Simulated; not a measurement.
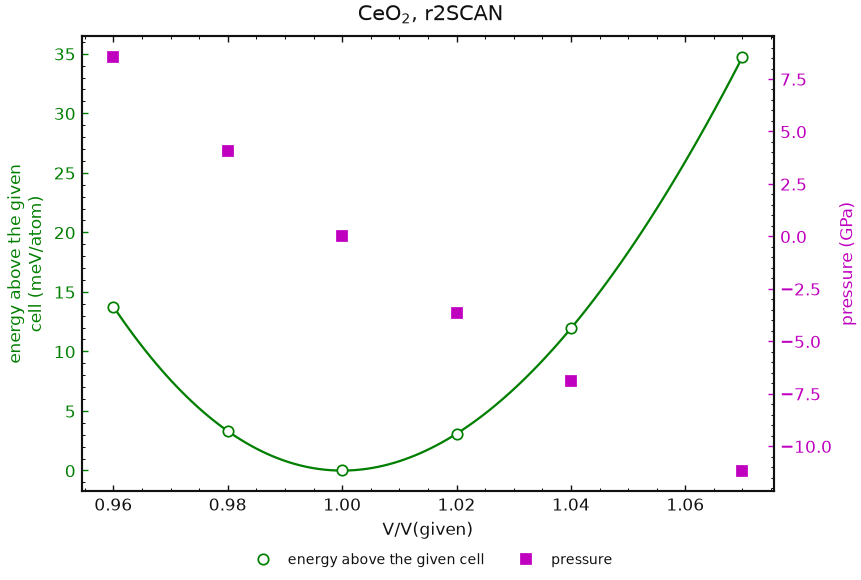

The plot gives the computed energy above the given cell and pressure against V/V(given) for CeO₂, space group Fm-3m (No. 225) (cell built by us, not taken from a database).

The given structure:
```
Ce O
1.0
     0.00000    2.71868    2.71868
     2.71868    0.00000    2.71868
     2.71868    2.71868    0.00000
Ce O
1 2
Direct
  0.00000 0.00000 0.00000
  0.25000 0.25000 0.25000
  0.75000 0.75000 0.75000
```

Calculation: plane-wave density functional theory, PAW datasets, Gaussian smearing 0.05 eV: equation of state, the given cell scaled in volume with shape and atoms relaxed at each volume (as far as symmetry leaves them free); third-order Birch-Murnaghan fit. Level: r2SCAN, no spin polarisation.

```tsv
setting	value
PAW set	soft_2
wave cutoff	500 eV
k mesh	8×8×8
```

V(given) is 13.40 Å³/atom.

What equilibrium volume and bulk modulus follow from the curve?

A third-order Birch–Murnaghan fit gives V0 = 13.40 Å³/atom, B0 = 191 GPa and B′ = 4.4.

How does the pressure vary with V/V(given)?

It falls from 8.6 GPa at V/V(given) 0.96 to −11.2 GPa at 1.07, and changes sign near 1.00.

Cost: 6 of the runs behind this (r2SCAN single point; inputs of 3 atoms) took 10 to 33 s of wall time each (median 11 s), on 2 threads of Arm Neoverse N1. Launch command: `dft run input.yaml --threads 2 --pin off --max-ram 3072MiB --backend cpu --events-out ev --progress --plain --runs-dir out`. The hosts were shared with other jobs. The program was a development build.
